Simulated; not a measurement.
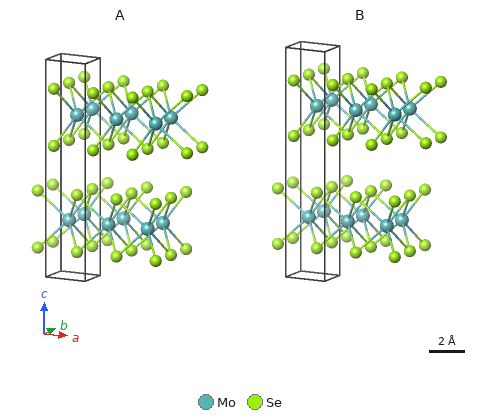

Two geometries of a crystal of MoSe2 (built on the 2H bulk host type), drawn at one scale. One is the start of a relaxation, the other its converged end. Style: ball-and-stick. Shown: the cell of the calculation, repeated 3 × 2 × 1 with one cell outlined, slightly off an axis.

Method: DFT, PBE-D3(BJ), plane waves, PAW. (plane-wave cutoff 420 eV; k-point mesh 12 × 12 × 2; occupations fermi dirac; smearing width 0.02 eV; no spin polarisation; cell and atoms relaxed; force threshold 0.005 eV/Å)

### Which one is relaxed?

Structure A is the relaxed one. The largest moves relative to the cell, 0.13 Å, are those of Se atoms. Mo stays in place. The drawn cell changes as follows: a = b 3.247 → 3.277 Å (+0.9 %), c 13.437 → 12.732 Å (−5.2 %); the volume changes by −3.5 %. Near-neighbour distances that change, for instance: Mo–Se 2.482 → 2.526 Å. The space group stays P6_3/mmc (No. 194). The energy falls by 35.0 meV per atom in 4 accepted moves (5 points after the start). The largest force component goes from 1.2 to 0.00039 eV/Å. Pressure: 6.01 GPa at the start and 0.00 GPa at the end. The SCF was repeated once at an unchanged geometry on a basis and grid sized afresh for the cell, which shifted the energy by 0.1 meV per atom at most.

Timing: the PBE-D3(BJ) relaxation behind this (6 atoms in its input) took 27 s of wall time on 2 threads of AMD EPYC 7R13 (Zen 3), with a peak memory of 0.69 GiB. Command: `dft run input.yaml --threads 2 --pin off --max-ram 29491MiB --backend cpu --events-out ev --progress --plain --runs-dir out`. The machine was shared, and the program was a development build.
